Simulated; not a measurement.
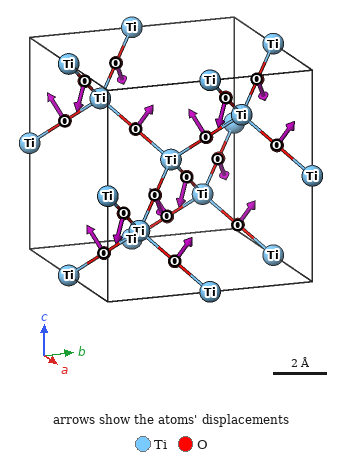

One vibrational mode of solid TiO2 (a generated structure) at the zone centre. The purple arrows give the relative displacements of the atoms. Style: ball-and-stick. Shown: the conventional cell (4 times the calculation's cell), slightly off an axis. Lengths and directions refer to the drawn axes.

All numbers below come from DFT PBE, scalar-relativistic, plane waves, PAW. (plane-wave cutoff 420 eV; k-point mesh 6 × 6 × 6; occupations fixed; no spin polarisation)

Frequencies are those without the non-analytic (LO–TO) term.

**What mode is this, and where does it lie in the spectrum?**

This is the E_u mode (doubly degenerate; one member of the set is drawn) at 8.36 THz, optical level 2 of 6, counted from below, silent by symmetry (neither infrared- nor Raman-active). The Ti atoms stay at rest; atoms of one kind move against one another, with no net shift of their sublattice; the O–Ti bond lengths don't change to first order, so for these it is a bending, tilting or sliding motion.

Time and hardware: the PBE phonon run behind this took 6.4 min on one thread of Arm Neoverse V2, with a peak memory of 1.4 GiB. Launch command: `dft run input.yaml --threads 1 --pin off --max-ram 2560MiB --backend cpu --events-out ev --progress --plain --runs-dir out`. The host was shared, so the time is rough. The program was a development build.
